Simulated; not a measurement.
System: Li3Sb, space group P6/mmm (No. 191), 4 atoms in the cell.

```xyz
4
Lattice="4.8526 0.0000 0.0000 -2.4263 4.2025 0.0000 0.0000 0.0000 5.3116" Properties=species:S:1:pos:R:3 pbc="T T T"
Li    0.0000    0.0000    2.6558
Li    0.0000    2.8017    0.0000
Li    2.4263    1.4008    0.0000
Sb    0.0000    0.0000    0.0000
```

Computed with an electronic-structure code: DFT PBE, scalar-relativistic, plane waves, PAW, no spin polarisation, 6×6×6 k mesh, 420 eV cutoff, Gaussian smearing of 0.02 eV.

What will the band structure look like? The path is Γ–M–K–Γ–A–L–H–A|L–M|H–K.

The material is gapped. The gap along this path is 0.89 eV and indirect, from the valence-band top at A to the conduction-band bottom at L; the smallest direct gap is 1.33 eV, at Γ. Two bands meet at the valence-band top at A: it is doubly degenerate (spin aside). The top valence band spans 1.3 eV and the lowest conduction band 3.1 eV. The direct gaps are 1.87 eV at L, 3.44 eV at A and 3.36 eV at M.

The structure is an invented one, so it need not be a known or stable phase. Spin-orbit coupling is left out, which matters for Sb.

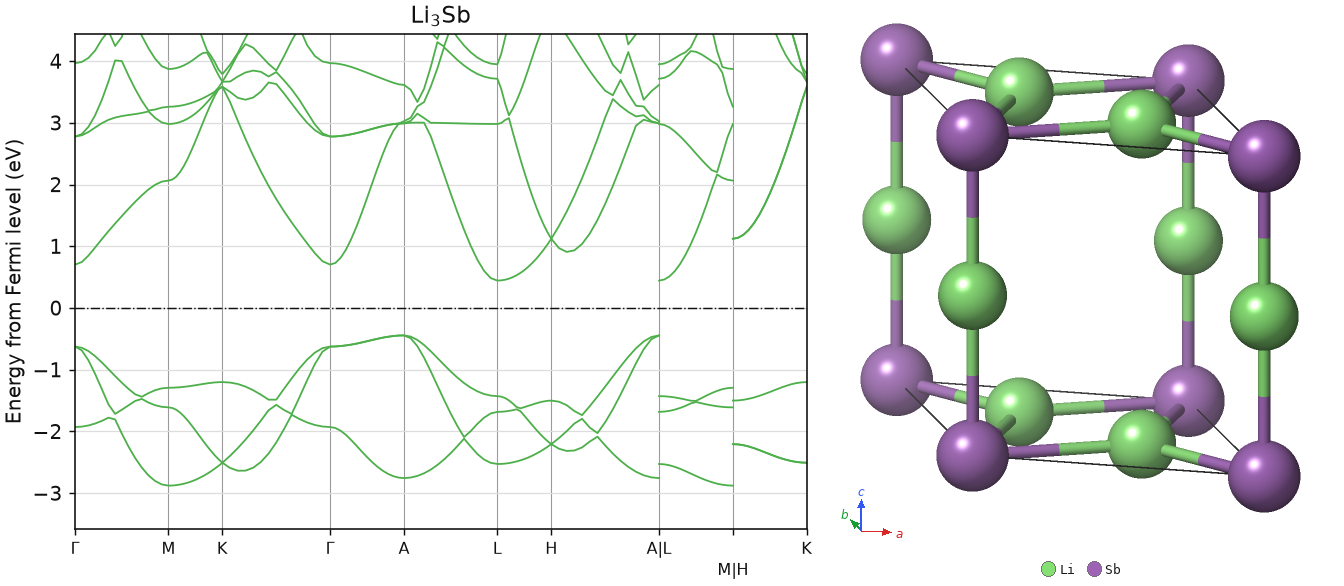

Band structure, beside the structure. Energies are counted from the Fermi level.

Cost: the PBE single point behind this (4 atoms in its input) took 30 s of wall time on one thread of AMD EPYC 9R14 (Zen 4), with a peak memory of 0.47 GiB. Command: `dft run input.yaml --threads 1 --pin off --max-ram 2560MiB --backend cpu --events-out ev --progress --plain --runs-dir out`. The host was shared with other jobs. The program was a development build.
